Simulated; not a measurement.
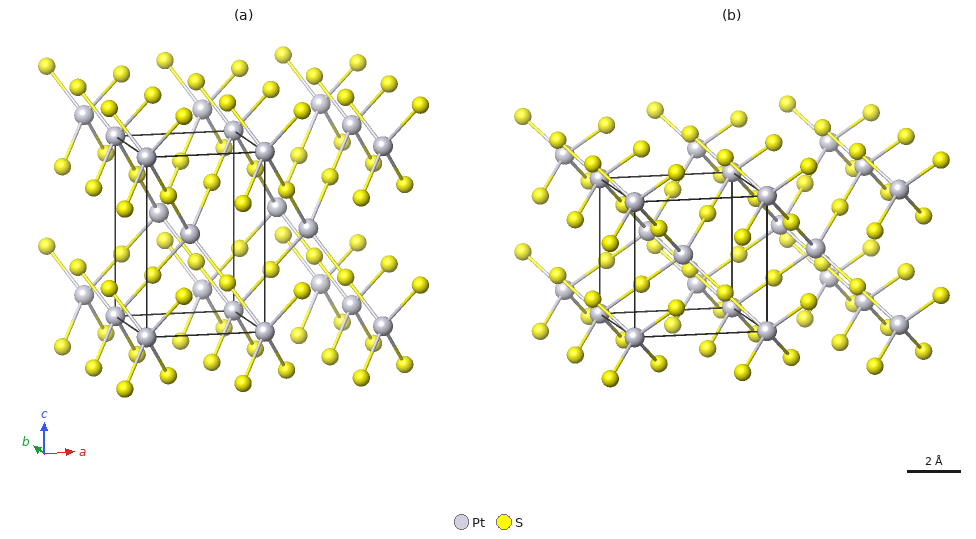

The structure of crystalline PtS2 (a generated structure, set up in P4_2/nnm) (coarse preliminary run) before (left) and after (right) a relaxation, at one scale.

A ball-and-stick model of the cell of the calculation, repeated 2 × 2 × 1 with one cell outlined, seen slightly off an axis.

These are results of an electronic-structure code, DFT PBE, scalar-relativistic, plane waves, PAW, not measurements. Set-up: plane-wave cutoff 420 eV; k-point mesh 4 × 4 × 4; occupations gaussian; smearing width 0.1 eV; no spin polarisation; cell and atoms relaxed; force threshold 0.04 eV/Å; at most 70 steps.

Question: What changed between the two?

Answer: The atoms keep their places relative to the cell (all moves are under 0.005 Å). The drawn cell changes as follows: a = b 4.640 → 5.194 Å (+12.0 %), c 6.943 → 5.219 Å (−24.8 %); the volume changes by −5.8 %. Some distances before and after: Pt–S 2.388 → 2.253 Å. Among the angles between lasting bonds that change: S–Pt–S 86.8° → 109.2°, S–Pt–S 121.9° → 109.6°. The space group, which depends on the tolerance, stays P4_2/nnm (No. 134). The energy falls by 1.417 eV per cell of the calculation in 6 accepted moves (8 points after the start). All forces vanish by symmetry, so only the cell relaxes. The pressure goes from −7.75 to −0.02 GPa. The SCF was repeated twice at an unchanged geometry on a basis and grid sized afresh for the cell, which shifted the energy by 9.9 meV per cell of the calculation at most.

Run time: the PBE cell relaxation behind this (6 atoms in its input) took 44 s (wall time) on one thread of Arm Neoverse V2, with a peak memory of 0.4 GiB. Command: `dft run input.yaml --threads 1 --pin off --max-ram 2560MiB --backend cpu --events-out ev --progress --plain --runs-dir out`. The host was shared, and the program was a development build.
